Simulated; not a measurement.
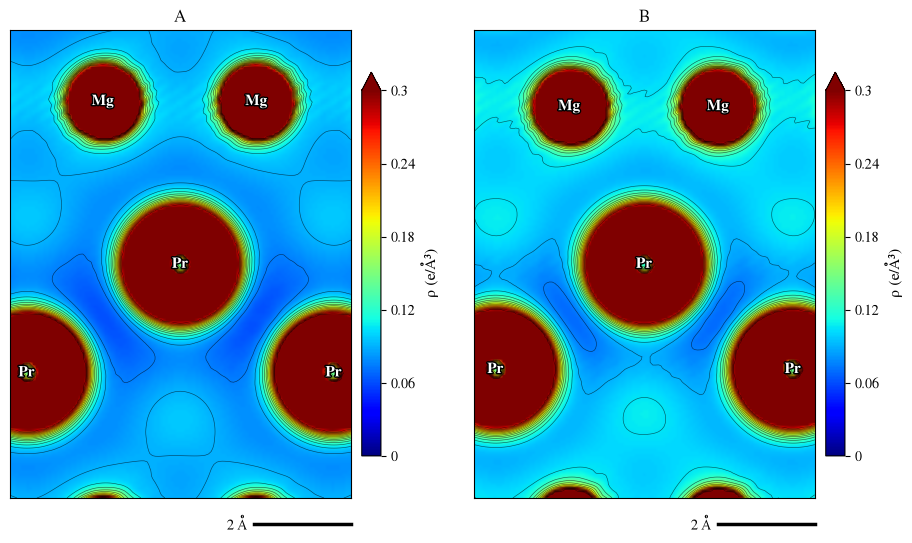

PrMg$_{2}$. The valence electron density of two cells that differ in size, on the (101̄) plane of each (indices in the axes of the calculation cell), at one length scale and on one colour scale: A has 30.3 Å³ an atom and B 27.5.

Space group Fd-3m; a generated structure, not necessarily the stable one; computed without spin polarisation; no Hubbard U on the f states and no spin–orbit coupling.

Theory: DFT PBE, scalar-relativistic, plane waves, PAW; 4f electrons in the core of a trivalent norm-conserving potential.

The density is the valence pseudo-density of a pseudopotential calculation; it isn't the true density close to the nuclei.

The larger cell:

```
CELL_PARAMETERS angstrom
0.00000 4.49456 4.49456
4.49456 0.00000 4.49456
4.49456 4.49456 0.00000
ATOMIC_POSITIONS crystal
Pr 0.25000 0.25000 0.25000
Pr 0.00000 0.00000 0.00000
Mg 0.62500 0.12500 0.62500
Mg 0.62500 0.62500 0.62500
Mg 0.12500 0.62500 0.62500
Mg 0.62500 0.62500 0.12500
```

The smaller cell: a = 6.157 Å, b = 6.157 Å, c = 6.157 Å, α = 60.00°, β = 60.00°, γ = 60.00°.

What does the compression do to the bonding and the properties?

From the larger cell to the smaller, the shortest Pr–Pr contact goes from 3.89 to 3.77 Å, and the density at its midpoint from 0.06 to 0.07 e/Å³; Pr–Mg goes from 3.73 to 3.61 Å, and the density at its midpoint from 0.08 to 0.09 e/Å³; Mg–Mg goes from 3.18 to 3.08 Å, and the density at its midpoint from 0.1 to 0.11 e/Å³; the pressure goes from −3.0 to 0.0 GPa.

Time and hardware: of two timed runs behind this (PBE single point; inputs of 6 atoms), the shorter took 13 s of wall time and the longer 34 s, on one thread of Arm Neoverse V2. Launch command: `dft run input.yaml --threads 1 --pin off --max-ram 2816MiB --backend cpu --events-out ev --progress --plain --runs-dir out`. The hosts were shared, so the times are rough. The program was a development build.
